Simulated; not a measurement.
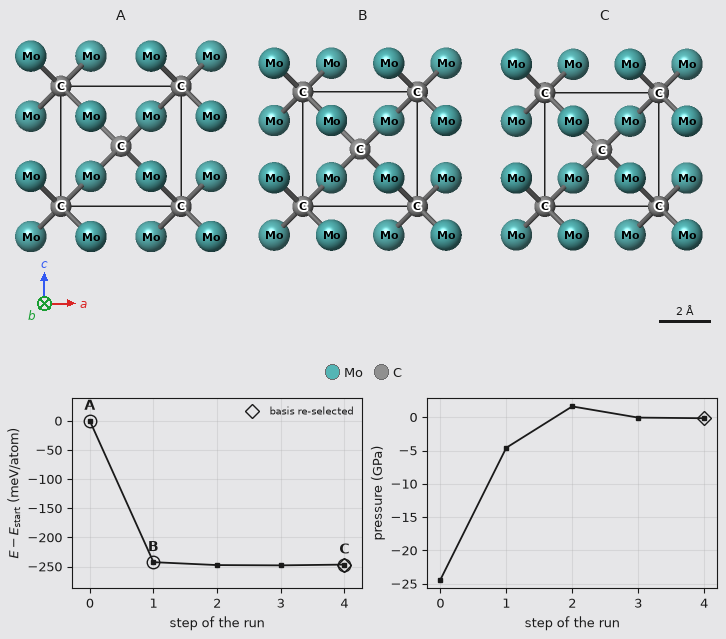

Frames of a relaxation of solid Mo2C (a generated structure, set up in Pn-3m) (coarse preliminary run), marked on the history of the run. The picture is a ball-and-stick view of the cell of the calculation, seen along the b axis.

The calculation used DFT PBE, scalar-relativistic, plane waves, PAW.

Input
```yaml
crystal:
  lattice:
    - [4.74672362, 0.0, 0.0]
    - [0.0, 4.74672362, 0.0]
    - [0.0, 0.0, 4.74672362]
  atoms:
    - { symbol: Mo, position: [0.25, 0.25, 0.25] }
    - { symbol: Mo, position: [0.75, 0.75, 0.25] }
    - { symbol: Mo, position: [0.25, 0.75, 0.75] }
    - { symbol: Mo, position: [0.75, 0.25, 0.75] }
    - { symbol: C, position: [0.0, 0.0, 0.0] }
    - { symbol: C, position: [0.5, 0.5, 0.5] }
basis:
  ecutwfc: 420
kpoints:
  mp_grid: { grid: [4, 4, 4] }
hamiltonian:
  xc: pbe
scf:
  occupations: { method: gaussian, width: 0.1 }
  lower_state_search: "off"
output:
  forces: true
  stress: true
  eigenvalues: true
relax:
  adjacent_minimum: "off"
  f_tol: 0.04
  max_steps: 70
  cell: { stress_tol: 0.4 }
```

Launched with:
```bash
dft run input.yaml --threads 1 --pin off --max-ram 2560MiB --backend cpu --events-out ev --progress --plain --runs-dir out
```

Question: Describe the path.

Answer: No atom moves by more than 0.005 Å relative to the cell. Cell: a = b = c 4.747 → 4.487 Å (−5.5 %). Volume −15.6 %. Near-neighbour distances that change, for instance: Mo1–C5 2.055 → 1.943 Å. The space group stays Pn-3m (No. 224). After 3 accepted moves (4 points after the start) the energy has fallen by 247 meV per atom. All forces vanish by symmetry, so only the cell relaxes. The pressure goes from −24.40 to −0.16 GPa. At 1 point the geometry stayed and the basis and grid were re-selected for the new cell (energy shift of 1.3 meV per atom at most each time). Energy changes below include the shifts from bases selected anew. From step 0 to 1: volume −13.6 %, energy −242 meV per atom. From step 1 to 4: volume −2.3 %, energy −4.2 meV per atom.

Time and hardware: the PBE cell relaxation behind this (6 atoms in its input) needed 6.7 s on one thread of Intel Xeon 6975P-C (Granite Rapids), with a peak memory of 0.4 GiB. The host was shared with other jobs. The program was a development build.
